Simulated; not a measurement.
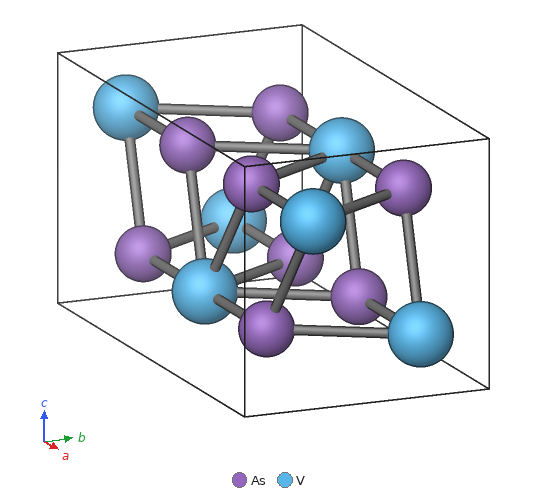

An orthographic ball-and-stick view of the structure, slightly off an axis. Lines trace the edges of the conventional unit cell. Cell: a = 8.71 Å, b = 4.94 Å, c = 4.81 Å, α = 90.00°, β = 90.00°, γ = 90.00°.

Shown is a generated cell, made by putting these elements into a known structure type (the compound may or may not exist in this form), as it stood before any relaxation. It was run through an electronic-structure code as a DFT input.

Q: State composition, symmetry and coordination.

A: It has the composition VAs2. Its lattice is base-centred orthorhombic, its space group Cmcm (No. 63). Counting shared atoms by their share gives 4 V, 8 As, or 12 atoms. V bonds to ten As at about 2.8 Å. Some metal-metal contacts may not be counted. The bonds build a three-dimensional framework.

Electronic-structure method: DFT, PAW plane waves, LDA, spin-orbit. Parameters: an energy cutoff of 420 eV, k-points about 0.29 Å⁻¹ apart, Fermi-Dirac smearing of 0.1 eV, no moments seeded, so the run stays non-magnetic, spinor wavefunctions.

Q: Does it come out as a metal, or with a gap?

A: No gap: in this calculation bands cross the Fermi level.

Q: State the Bader charges by element.

A: V +0.91 e; As -0.46 e.

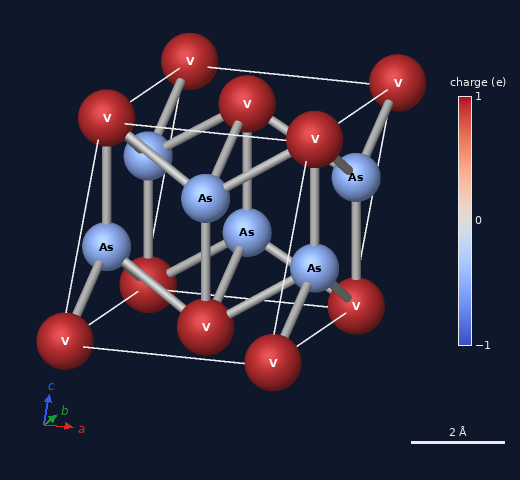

The atoms coloured by those charges. The run's cell of 6 atoms is drawn, so axes and origin can differ from the first picture.

Q: Are forces and stress small enough to call this relaxed?

A: No. The largest force is 1.20 eV/Å, on As. The pressure is -17.5 GPa, so the cell would contract. The stress isn't hydrostatic: its largest component is 23.6 GPa in size.

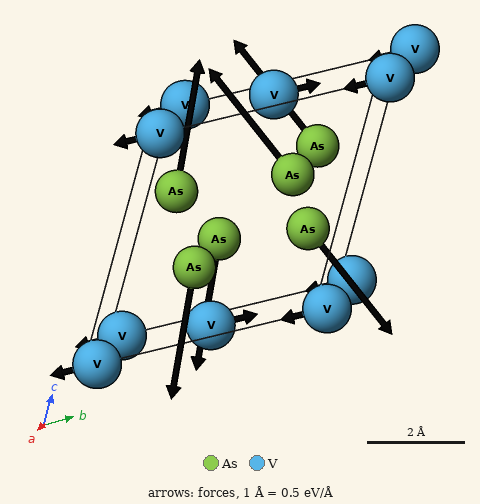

The forces as arrows. The run's cell of 6 atoms is drawn, so axes and origin can differ from the first picture.

The run behind this (6 atoms in its input) took 2 min of wall time on 2 threads (processor not recorded). The program was a development build.
